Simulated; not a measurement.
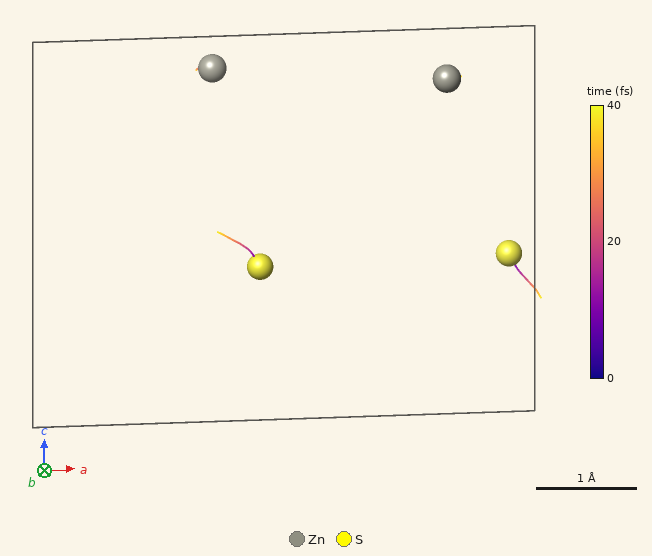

Molecular dynamics of an amorphous cell of composition ZnS (4 atoms in the cell), 40 fs long. Lines trace each atom's path, coloured by time; spheres stand at the starting positions. Seen along the b axis in the simulation cell.

Level of theory: DFT, PAW plane waves, PBEsol. Run with plane-wave cutoff 420 eV; k-point mesh 3 × 4 × 4; cold smearing 0.15 eV; Langevin thermostat and barostat (NPT); set temperature 2000 K; time step 2 fs; target pressure 1 GPa.

Q: Describe the motion.

A: In the second half of the run the atoms are, in the root-mean-square, this far from where they began (common drift taken out): S 0.45 Å, Zn 0.19 Å. The run lasts only 40 fs, too short to tell vibration from diffusion. The mean temperature in the second half is 2416 K (standard deviation 271 K). The pressure hasn't settled at its target of 1.0 GPa. The potential energy in the second half lies on average 81.9 meV per atom below the first frame. The mean pressure there is −3.0 GPa. The volume ends −2.8 % from the start. The conserved quantity stays between −0.47 and 0 meV per atom of its start. A straight-line fit has a slope that amounts to −0.52 meV per atom over 40 fs (0.2 % of the mean kinetic energy), and the ripple about it is 0.1 % of the kinetic energy's fluctuation. With a drift under 2 % and a ripple under 7 %, the integration is accurate.

Limits of the set-up: the k-point mesh is coarse for a cell with partly filled bands; the periodic images lie only 3.9 Å apart, so the values are limited by the cell's size.

The run took of the order of 2 core-minutes on a shared host.
